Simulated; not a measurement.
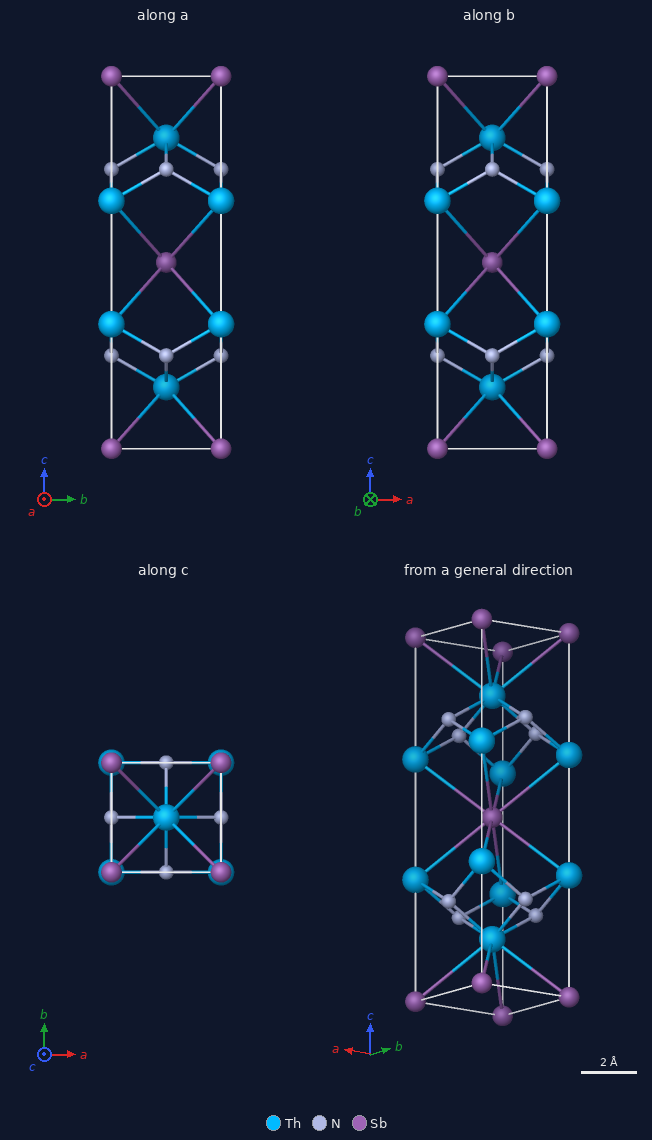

This ball-and-stick model is shown along the a axis, along the b axis, along the c axis and from a general direction. The conventional unit cell is outlined; an atom on or near a face, edge or corner is repeated at each equivalent position.

A stick is drawn for N–Th up to 2.93 Å, Sb–Th up to 4.49 Å (cut-off distances).

**What is the chemical formula?**

Th2SbN2. The cell holds 4 Th, 2 Sb, 4 N, counting shared atoms by their share.

**Identify the structure type.**

ThCr₂Si₂ type.

**How do the bonded atoms link up through the crystal?**

The bonds build a three-dimensional framework.

Its origin is a structure type known for this compound. It was relaxed at fixed volume with DFT PBE, scalar-relativistic, plane waves, PAW.

The PBE fixed-volume relaxation behind this (5 atoms in its input) took 30 s (wall time) on 4 threads of Arm Neoverse V2, with a peak memory of 0.65 GiB. The host was shared, and the program was a development build.
